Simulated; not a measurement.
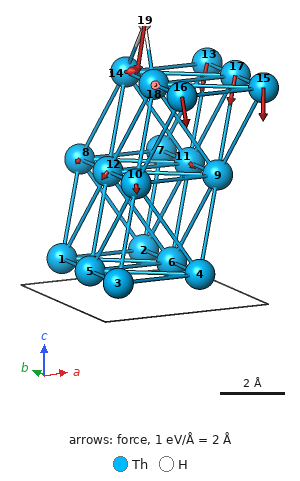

Starting geometry of a slab of composition Th18H with the computed forces as red arrows. A ball-and-stick model of the cell of the calculation, outlined in the plane, without the vacuum (origin shifted), seen slightly off an axis.

It is H on Th(111), set down by a guess. The run was meant to prepare an end point of a later path (adatom hop) calculation, from a guessed geometry. 6 atoms are held fixed.

Computed with an electronic-structure code, DFT PBEsol, scalar-relativistic, plane waves, PAW.

Input file:
```yaml
crystal:
  lattice:
    - [7.184205, 0.0, 0.0]
    - [5.388154, 9.332556, 0.0]
    - [0.0, 0.0, 17.865879]
  atoms:
    - { symbol: Th, position: [0.1666667, 0.1111111, 0.0559726] }
    - { symbol: Th, position: [0.6666667, 0.1111111, 0.0559726] }
    - { symbol: Th, position: [0.1666667, 0.4444444, 0.0559726] }
    - { symbol: Th, position: [0.6666667, 0.4444444, 0.0559726] }
    - { symbol: Th, position: [0.1666667, 0.7777778, 0.0559726] }
    - { symbol: Th, position: [0.6666667, 0.7777778, 0.0559726] }
    - { symbol: Th, position: [-0.1666667, 0.2222222, 0.2201369] }
    - { symbol: Th, position: [0.3333333, 0.2222222, 0.2201369] }
    - { symbol: Th, position: [-0.1666667, 0.5555556, 0.2201369] }
    - { symbol: Th, position: [0.3333333, 0.5555556, 0.2201369] }
    - { symbol: Th, position: [-0.1666667, 0.8888889, 0.2201369] }
    - { symbol: Th, position: [0.3333333, 0.8888889, 0.2201369] }
    - { symbol: Th, position: [0.0, 0.0, 0.3843012] }
    - { symbol: Th, position: [0.5, 0.0, 0.3843012] }
    - { symbol: Th, position: [0.0, 0.3333333, 0.3843012] }
    - { symbol: Th, position: [0.5, 0.3333333, 0.3843012] }
    - { symbol: Th, position: [0.0, 0.6666667, 0.3843012] }
    - { symbol: Th, position: [0.5, 0.6666667, 0.3843012] }
    - { symbol: H, position: [0.5214106, 0.8168884, 0.4811338] }
basis:
  ecutwfc: 420.0
kpoints:
  mp_grid: { grid: [3, 2, 1] }
hamiltonian:
  xc: pbesol
scf:
  occupations: { method: gaussian, width: 0.05 }
  lower_state_search: "off"
relax:
  f_tol: 0.03
  max_steps: 60
  adjacent_minimum: "off"
  constraints: [{ sites: [0, 1, 2, 3, 4, 5] }]
output:
  write_density: true
  write_potential: true
  elf: true
  volumetric_format: npy
```

Command:
```bash
dft run input.yaml --threads 4 --pin off --max-ram 10240MiB --backend cpu --events-out ev --progress --plain --runs-dir out
```

**Is this structure relaxed? If not, where do the atoms go?**

It isn't relaxed: the largest force vector, on H19, is 0.84 eV/Å. The final displacements follow the starting forces only in part (cosine between the two patterns 0.66). H19 moves most: 1.42 Å at 54° to the normal (−c side). By element the largest moves are H 1.42 Å, Th 0.35 Å. The cell stays as it was. Near-neighbour distances that change, for instance: Th13–H19 3.678 → 2.348 Å, Th14–H19 2.570 → 2.348 Å, Th10–Th17 3.592 → 3.444 Å, Th1–Th12 3.592 → 3.451 Å. New near contacts form, among them: Th13–H19 (3.68 → 2.35 Å). Bond angles that change, for instance: Th14–H19–Th18 91.9° → 96.4°. After 9 geometry steps the energy has fallen by 1.124 eV per cell of the calculation. The largest force component left free by the constraints goes from 0.82 to 0.015 eV/Å.

Limits of the set-up: the periodic images lie only 7.2 Å apart, so the values are limited by the cell's size.

The PBEsol relaxation behind this (19 atoms in its input) took 1.7 min of wall time on 4 threads of Intel Xeon 6975P-C (Granite Rapids), with a peak memory of 3.2 GiB. The host was shared, so the time is rough. The program was a development build.
